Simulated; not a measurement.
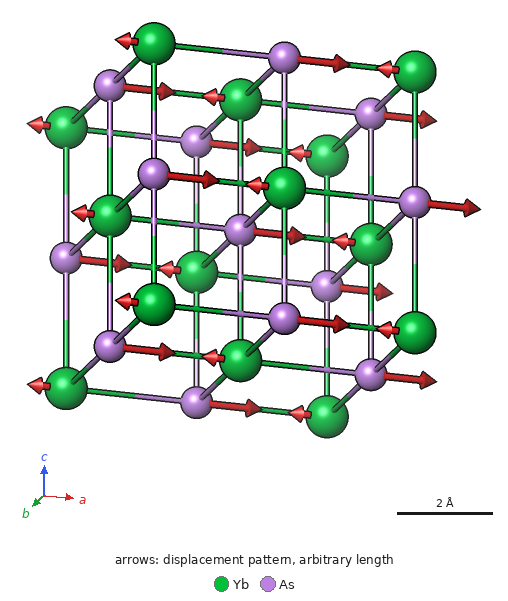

The lowest optical mode of solid YbAs (a generated structure), space group Fm-3m (No. 225), at the zone centre. The red arrows are the displacements of the atoms (eigenvector over the root of the mass), of arbitrary overall length and sign. Style: ball-and-stick. Shown: the conventional cell (4 times the calculation's cell), from a free direction. Lengths and directions refer to the drawn axes.

Level of theory: DFT PBE, scalar-relativistic, plane waves, PAW.

The input:
```yaml
crystal:
  lattice:
    - [0.0, 2.9086118092, 2.9086118092]
    - [2.9086118092, 0.0, 2.9086118092]
    - [2.9086118092, 2.9086118092, 0.0]
  atoms:
    - { symbol: Yb, position: [0.0, 0.0, 0.0] }
    - { symbol: As, position: [0.5, 0.5, 0.5] }
basis:
  ecutwfc: 420
kpoints:
  mp_grid: { grid: [16, 16, 16] }
hamiltonian:
  xc: pbe
scf:
  occupations: { method: fermi_dirac, width: 0.15 }
output:
  eigenvalues: true
phonons:
  method: dfpt
  eigenvectors: true
```

Command:
```bash
dft run input.yaml --threads 1 --pin off --max-ram 2560MiB --backend cpu --events-out ev --progress --plain --runs-dir out
```

The frequencies depend somewhat on the k-mesh and the smearing.

> Is the structure stable against all modes at this point?

Yes: this softest mode has a real frequency, and so have all others here. That speaks for this wave vector alone: the rest of the zone wasn't checked in this run. This is the T₁u mode (triply degenerate; one member of the set is drawn) at 19.7 meV, the only optical level, infrared-active by symmetry. The As sublattice moves against the Yb sublattice, along a; it stretches the shortest As–Yb bonds (2.91 Å); the kinetic energy is shared as As 70 %, Yb 30 %. The crystal is a metal, so free carriers screen the infrared response.

Limits of the set-up: 4f states are treated without a Hubbard U.

Timing: the PBE phonon run behind this took 2.4 min of wall time on one thread of Arm Neoverse V1, with a peak memory of 1.4 GiB. The host was shared with other jobs. The program was a development build.
